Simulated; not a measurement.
```
Tl Bi Se
1.0
     4.27831    0.00000    0.00000
    -2.13916    3.70513    0.00000
     0.00000    0.00000   22.81596
Tl Bi Se
3 3 6
Direct
  0.00000 0.00000 0.00000
  0.66667 0.33333 0.33333
  0.33333 0.66667 0.66667
  0.33333 0.66667 0.16667
  0.00000 0.00000 0.50000
  0.66667 0.33333 0.83333
  0.00000 0.00000 0.23884
  0.66667 0.33333 0.57217
  0.33333 0.66667 0.90550
  0.66667 0.33333 0.09450
  0.33333 0.66667 0.42783
  0.00000 0.00000 0.76116
```

Space group R-3m; started from the I-III-VI2 or I-V-VI2 ordering on rocksalt lattice prototype, which need not be the ambient phase.

All numbers below come from DFT, PBE with spin-orbit coupling, plane waves, PAW.

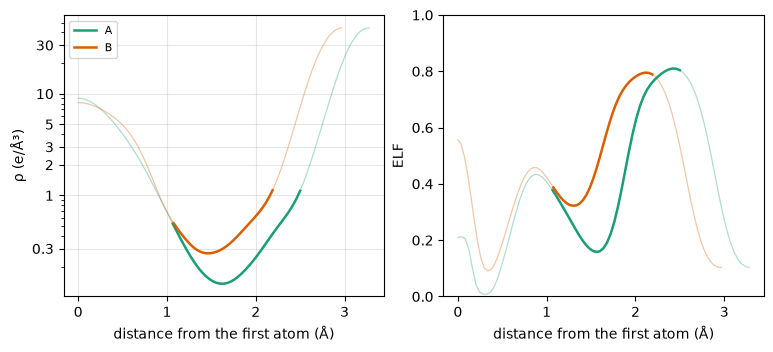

TlBiSe2. Valence pseudo-density and electron localisation function along straight lines between neighbouring atoms. Thin, pale parts lie inside the atomic spheres.

Core electrons are frozen (PAW), and the valence fields are smoothed inside the atomic spheres.

### Which curve belongs to which contact (Bi–Se and Tl–Se)? The first atom named is at distance zero.

Curve A: Tl–Se (3.28 Å): ρ is about 0.14 e/Å³ halfway; the ELF is about 0.15 at the midpoint. Curve B: Bi–Se (2.97 Å): ρ is about 0.27 e/Å³ halfway; the ELF is about 0.40 at the midpoint.

The run behind this (4 atoms in its input) took 80 s of wall time on 2 threads of Arm Neoverse V1, with a peak memory of 1.2 GiB. The command was `dft run input.yaml --threads 2 --pin off --max-ram 2211MiB --backend cpu --events-out ev --progress --plain --runs-dir out`. The host was shared, and the program was a development build.
